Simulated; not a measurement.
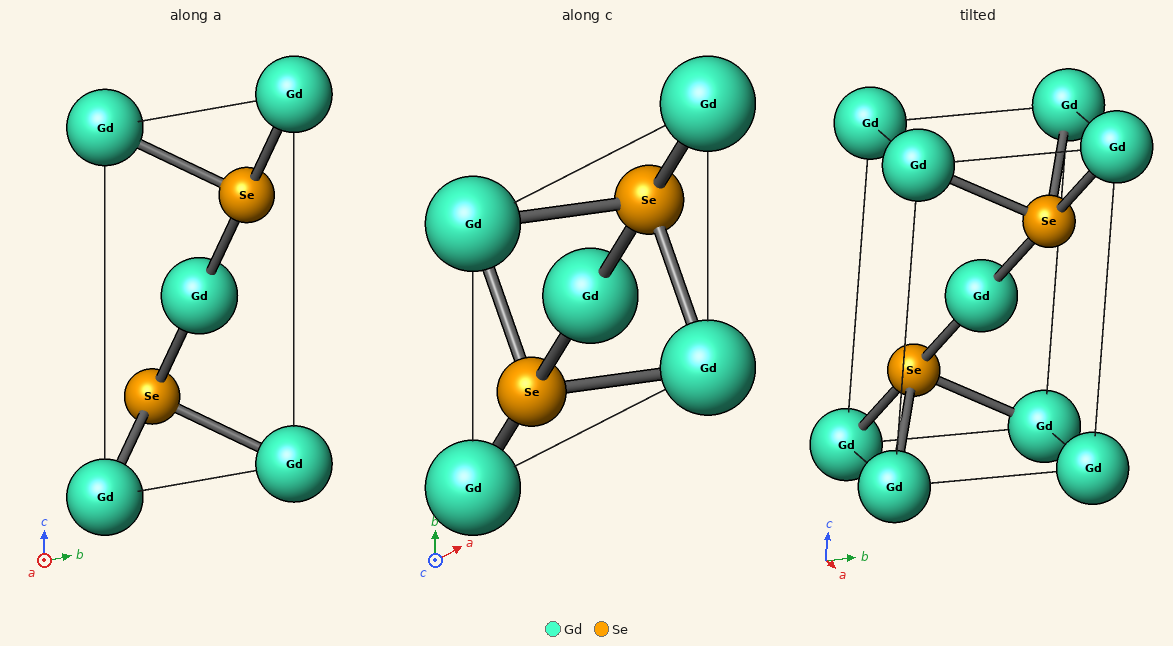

The figure gives a ball-and-stick picture of the atoms, viewed along the a axis, along the c axis and slightly off an axis. Thin lines show the unit cell, with boundary atoms drawn in all their periodic places.

The box has a = 4.164 Å, b = 4.164 Å, c = 7.249 Å, α = 73.31°, β = 73.31°, γ = 60.00°.

Bonding distances used: Gd–Se up to 3.72 Å (cut-off distances).

Question: What is the chemical formula?

Answer: GdSe. The cell holds 2 Gd, 2 Se, counting shared atoms by their share.

Question: How far does the bonding extend?

Answer: The bonds build a three-dimensional framework.

Question: If the small displacements are ignored, what structure is it?

Answer: Strictly the space group is R-3m (No. 166, within 0.01 Å). It is a distorted form of a face-centred cubic structure, space group Fm-3m (No. 225) within 0.25 Å: rock salt (NaCl type).

Starting structure: a structure type known for this compound. The cell was then strained or its atoms displaced on purpose. It was relaxed at fixed volume with DFT r2SCAN, scalar-relativistic, plane waves, PAW.

Run time: the r2SCAN fixed-volume relaxation behind this (4 atoms in its input) took 75 s of wall time on 2 threads of Intel Xeon Platinum 8488C (Sapphire Rapids), with a peak memory of 1.2 GiB. The host was shared, so the time is rough. The program was a development build.
